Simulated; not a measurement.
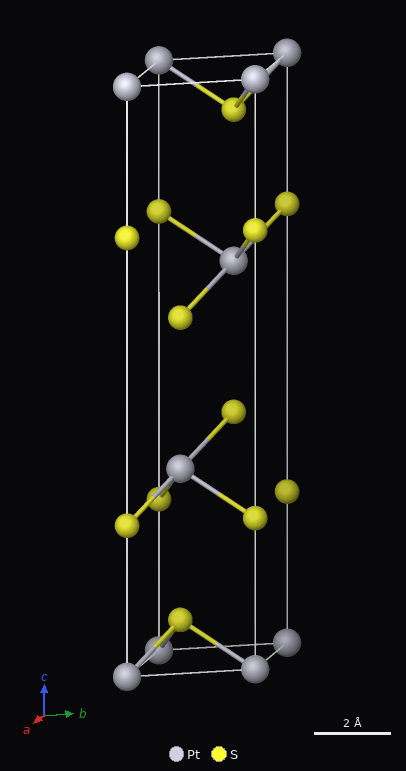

Structure drawing (ball-and-stick), viewed slightly off an axis. The conventional unit cell is outlined; an atom on or near a face, edge or corner is repeated at each equivalent position. Cell: a = 3.54 Å, b = 3.54 Å, c = 16.01 Å, α = 90.00°, β = 90.00°, γ = 120.00°.

Origin of the cell: a structure type filled with these elements by a generator (whether the compound takes this form wasn't checked). Earlier steps of the study may have refined or changed the cell and positions. A calculation with the program used it as input.

Characterise what is shown.

The solid is PtS₂. Space group: R-3m (No. 166). Lattice: rhombohedral (trigonal R). The structure type is cadmium chloride (CdCl₂) type. Content of the cell: 3 Pt, 6 S (Z = 3). The Pt atoms are each bonded to six S in a distorted octahedral arrangement at about 2.4 Å. Each S atom is coordinated by three Pt in a trigonal pyramidal arrangement at about 2.4 Å. The contacts within bonding distance build PtS2 layers parallel to (001).

Computational set-up: unnamed code, DFT PBE+D3(BJ), scalar-relativistic, plane waves, PAW, plane waves up to 420 eV, k-points about 0.23 Å⁻¹ apart, Gaussian smearing of 0.02 eV, no spin polarisation.

Predict the gap.

A semiconductor at this level, with a gap of 0.85 eV, indirect.

How charged are the atoms, by the Bader scheme?

Pt +0.47 e; S -0.24 e.

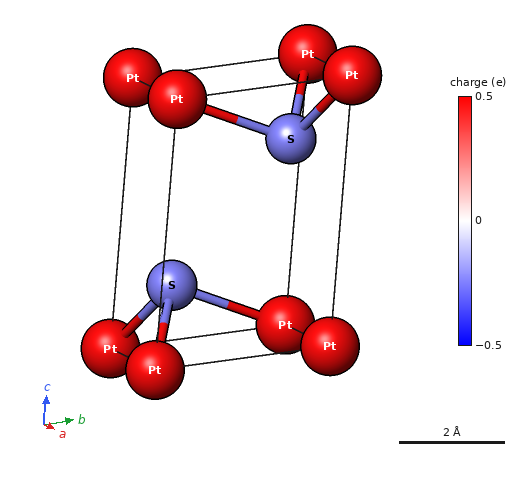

The atoms coloured by those charges. The run's cell of 3 atoms is drawn in a reduced setting, so axes and origin can differ from the first picture.

Does this geometry sit at a stationary point of the energy?

Yes. All forces vanish to within 0.01 eV/Å. The pressure is 0.0 GPa, close to zero.

The PBE+D3(BJ) single point behind this (3 atoms in its input) took 44 s (wall time) on one thread of Intel Xeon Platinum 8559C (Emerald Rapids), with a peak memory of 0.53 GiB. Launch command: `dft run input.yaml --threads 1 --pin off --max-ram 2048MiB --backend cpu --events-out ev --progress --plain --runs-dir out`. The host was shared, so the time is rough. The program was a development build.
